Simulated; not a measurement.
ThGe2Pd2: several calculations on one system

## 1. Relaxation

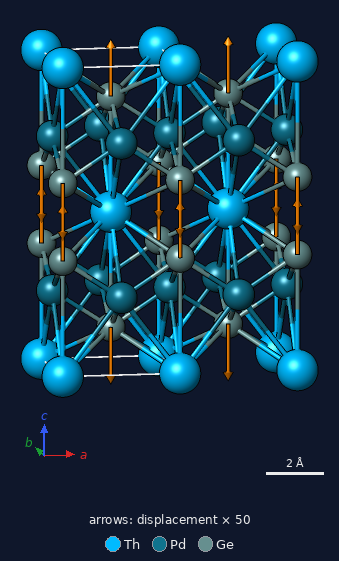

A relaxation of crystalline ThGe₂Pd₂ (built on the ThCr2Si2 type) (coarse preliminary run). The starting structure is drawn; orange arrows show the displacements (the part carried along by the change of the cell is left out), magnified 50 times.

The picture is a ball-and-stick view of the conventional cell (2 times the calculation's cell), repeated 2 × 1 × 1 with one cell outlined, seen slightly off an axis. Lengths and directions refer to the drawn axes.

These are results of an electronic-structure code, DFT PBE, scalar-relativistic, plane waves, PAW, not measurements.

Input file:
```yaml
crystal:
  lattice:
    - [-2.1259346711, 2.1259346711, 5.5674229751]
    - [2.1259346711, -2.1259346711, 5.5674229751]
    - [2.1259346711, 2.1259346711, -5.5674229751]
  atoms:
    - { symbol: Th, position: [0.0, 0.0, 0.0] }
    - { symbol: Pd, position: [0.75, 0.25, 0.5] }
    - { symbol: Pd, position: [0.25, 0.75, 0.5] }
    - { symbol: Ge, position: [0.374, 0.374, 0.0] }
    - { symbol: Ge, position: [0.626, 0.626, 0.0] }
basis:
  ecutwfc: 420
  ecutrho_ratio: 4
kpoints:
  mp_grid: { grid: [6, 6, 6] }
hamiltonian:
  xc: pbe
scf:
  occupations: { method: gaussian, width: 0.05 }
output:
  forces: true
  stress: true
  eigenvalues: true
relax:
  f_tol: 0.04
  max_steps: 40
  cell: { stress_tol: 0.4, fix: [volume] }
```

Launched with:
```bash
dft run input.yaml --threads 4 --pin off --max-ram 8192MiB --backend cpu --events-out ev --progress --plain --runs-dir out
```

### Atoms of which element are displaced furthest, and by how much?

Germanium: up to 0.042 Å, against 0.000 Å for palladium.

### What did the optimiser do to the structure, and how much energy did it gain?

The largest moves relative to the cell, 0.042 Å, are those of Ge4 and Ge5. Ge4 goes along +c. Pd and Th stay in place. The drawn cell changes at constant volume: a = b 4.252 → 4.404 Å (+3.6 %), c 11.135 → 10.379 Å (−6.8 %). Some distances before and after: Ge4–Ge5 2.806 → 2.532 Å, Th1–Ge4 4.164 → 3.924 Å, Th1–Pd2 3.503 → 3.403 Å, Th1–Ge4 (another image) 3.318 → 3.362 Å. The space group stays I4/mmm (No. 139). After 3 accepted moves (4 points after the start) the energy has fallen by 45.5 meV per atom. The largest force component goes from 0.9 to 0.022 eV/Å. Pressure: −3.93 GPa at the start and −5.16 GPa at the end. The SCF was repeated once at an unchanged geometry on a basis and grid sized afresh for the cell, which shifted the energy by less than 0.05 meV per atom at most.

## 2. Relaxation

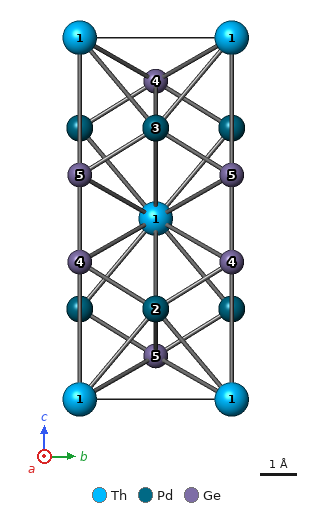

Starting structure of solid ThGe$_{2}$Pd$_{2}$ (built on the ThCr2Si2 type). A ball-and-stick model of the conventional cell (2 times the calculation's cell), seen along the a axis. Lengths and directions refer to the drawn axes.

Method: DFT PBE, scalar-relativistic, plane waves, PAW.

Input file:
```yaml
crystal:
  lattice:
    - [-2.1619979892, 2.1619979892, 5.145204763]
    - [2.1619979892, -2.1619979892, 5.145204763]
    - [2.1619979892, 2.1619979892, -5.145204763]
  atoms:
    - { symbol: Th, position: [0.0, 0.0, 0.0] }
    - { symbol: Pd, position: [0.75, 0.25, 0.5] }
    - { symbol: Pd, position: [0.25, 0.75, 0.5] }
    - { symbol: Ge, position: [0.3796402449, 0.3796402449, 0.0] }
    - { symbol: Ge, position: [0.6203597551, 0.6203597551, 0.0] }
basis:
  ecutwfc: 420
  ecutrho_ratio: 4
kpoints:
  mp_grid: { grid: [10, 10, 10] }
hamiltonian:
  xc: pbe
scf:
  occupations: { method: gaussian, width: 0.05 }
output:
  forces: true
  stress: true
  eigenvalues: true
relax:
  f_tol: 0.01
  max_steps: 40
  cell: { stress_tol: 0.1, fix: [volume] }
```

Launched with:
```bash
dft run input.yaml --threads 4 --pin off --max-ram 8192MiB --backend cpu --events-out ev --progress --plain --runs-dir out
```

Q: Predict the outcome.

A: The largest moves relative to the cell, 0.008 Å, are those of Ge4 and Ge5. Ge4 goes along −c. Th and Pd stay in place. The drawn cell changes at constant volume: a = b 4.324 → 4.339 Å (+0.3 %), c 10.290 → 10.221 Å (−0.7 %). Near-neighbour distances that change, for instance: Th1–Ge4 3.907 → 3.873 Å, Th1–Ge4 (another image) 3.299 → 3.308 Å, Th1–Pd2 3.360 → 3.352 Å. The space group stays I4/mmm (No. 139). Over 2 accepted moves (3 points after the start) the energy falls by 1.0 meV per cell of the calculation. The largest force component goes from 0.023 to 0.0027 eV/Å. The pressure goes from −0.12 to −0.02 GPa. At 1 point the geometry stayed and the basis and grid were re-selected for the new cell (energy shift of less than 0.05 meV per cell of the calculation at most each time). The run took 30 s on 4 threads of Arm Neoverse V1, on a shared host, peak memory 0.74 GiB.

Step by step:

| step | E − E(0), meV/atom | largest force component, eV/Å | pressure, GPa | note |
| --- | --- | --- | --- | --- |
| 0 | 0.00 | 0.0235 | -0.12 |  |
| 1 | -0.16 | 0.0179 | -0.07 |  |
| 2 | -0.20 | 0.0027 | -0.03 |  |
| 3 | -0.20 | 0.0027 | -0.02 | same geometry, new basis |

The structure at the end:

```
Th Pd Ge
1.0
    -2.16929    2.16929    5.11066
     2.16929   -2.16929    5.11066
     2.16929    2.16929   -5.11066
Th Pd Ge
1 2 2
Direct
  0.00000 0.00000 0.00000
  0.75000 0.25000 0.50000
  0.25000 0.75000 0.50000
  0.37889 0.37889 0.00000
  0.62111 0.62111 0.00000
```

## 3. A change

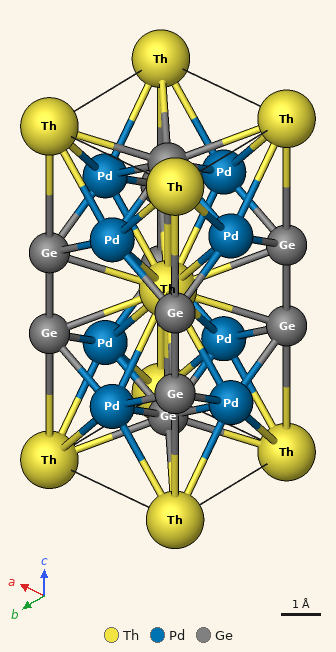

This is solid ThGe$_{2}$Pd$_{2}$ (built on the ThCr2Si2 type). The picture is a ball-and-stick view of the conventional cell (2 times the calculation's cell), seen from a free direction. Lengths and directions refer to the drawn axes.

Computed with DFT PBE, scalar-relativistic, plane waves, PAW. Settings: plane-wave cutoff 420 eV; k-point mesh 10 × 10 × 10; occupations gaussian; smearing width 0.05 eV; no spin polarisation.

Change: The cell is strained by −0.9 % along c and none across it (volume −1.0 %), the atoms keeping their fractional coordinates. No relaxation follows.

What is the effect?

Near-neighbour distances before and after: Ge–Th 3.873 → 3.838 Å, Ge–Ge 2.476 → 2.450 Å, Pd–Th 3.352 → 3.333 Å, Ge–Pd 2.538 → 2.532 Å. The space group stays I4/mmm (No. 139). Energy change: +1.2 meV per atom. Pressure: 0.0 GPa before, 1.3 GPa after. The principal stresses (compression positive) are 2.1 GPa along c and 1.0 GPa across it. The largest forces, 0.071 eV/Å, act on 2 Ge atoms of the calculation's cell.
